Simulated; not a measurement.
System: Sr (space group Pm-3m).

Method: plane-wave DFT, scalar-relativistic PAW made under PBE with cores redone for the functional, no dispersion; the given relaxed cell is scaled uniformly, energy at zero smearing counts from the unscaled cell, pressure at the given Fermi-Dirac smearing is positive in compression. All runs: no spin polarisation.

| setting | value |
| --- | --- |
| wave cutoff | 420 eV |
| smearing width | 0.1 eV |

Settings that differ: LDA: k mesh 10×10×10; BLYP: k mesh 9×9×9; V(given) differs: LDA 49.38 Å³/atom, BLYP 62.40 Å³/atom.

What does the calculation give for the energy change per atom against V/V(given), with one curve for each functional? The cases: LDA; BLYP.

The fitted equilibrium volumes, smallest first, are LDA 48.31, BLYP 61.38 Å³/atom. The fitted bulk moduli, smallest first, are BLYP 4.40, LDA 8.87 GPa.

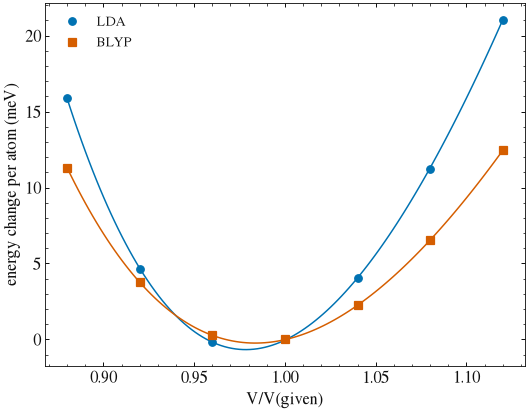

Time and hardware: 14 timed runs behind this took 0.49 to 1.4 s of wall time each (median 0.71 s), on 2 threads of Arm Neoverse V1 or Intel Xeon 6975P-C (Granite Rapids). The hosts were shared, and the program was a development build.
